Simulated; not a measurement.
System: KEuS2, space group R-3m (No. 166), 4 atoms in the cell, NaFeO2 type.

```cif
data_structure
_symmetry_space_group_name_H-M 'P 1'
_symmetry_Int_Tables_number 1
_cell_length_a 7.5240
_cell_length_b 7.5240
_cell_length_c 7.5240
_cell_angle_alpha 31.921
_cell_angle_beta 31.921
_cell_angle_gamma 31.921
_cell_volume 105.79
loop_
_atom_site_label
_atom_site_type_symbol
_atom_site_fract_x
_atom_site_fract_y
_atom_site_fract_z
_atom_site_occupancy
K1 K 0.50000 0.50000 0.50000 1
Eu1 Eu 0.00000 0.00000 0.00000 1
S1 S 0.26459 0.26459 0.26459 1
S2 S 0.73541 0.73541 0.73541 1
```

Level of theory: DFT LC-wPBE, scalar-relativistic, plane waves, PAW, spin-polarised, 6×6×6 k mesh, 420 eV cutoff.

Predict the main features of the density of states.

There is a gap; over the k points computed it is 5.82 eV. By projected weight, the top eV of the valence band is S almost alone; the bottom eV of the conduction band is Eu (90 %). The upper group of valence states starts about 4.0 eV under the valence-band top, with a gap beneath it; it holds about 12 electrons a cell. The two spin channels differ: the cell has a net moment of 6.0 μB, with spin up in the majority.

Spin-orbit coupling is left out, which matters for Eu.

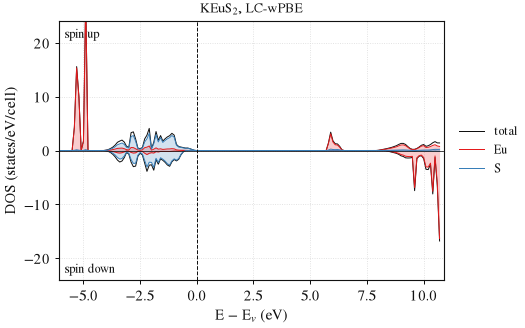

Density of states. Energies are counted from the top of the valence band. The partial curves are projected on Löwdin-orthogonalised atomic shells. Spin-down states are drawn negative.

Run time: the LC-wPBE single point behind this (4 atoms in its input) took 8.7 min of wall time on 4 threads of Arm Neoverse V1, with a peak memory of 5.3 GiB. Command: `dft run input.yaml --threads 4 --pin off --max-ram 6144MiB --backend cpu --events-out ev --progress --plain --runs-dir out`. The host was shared, and the program was a development build.
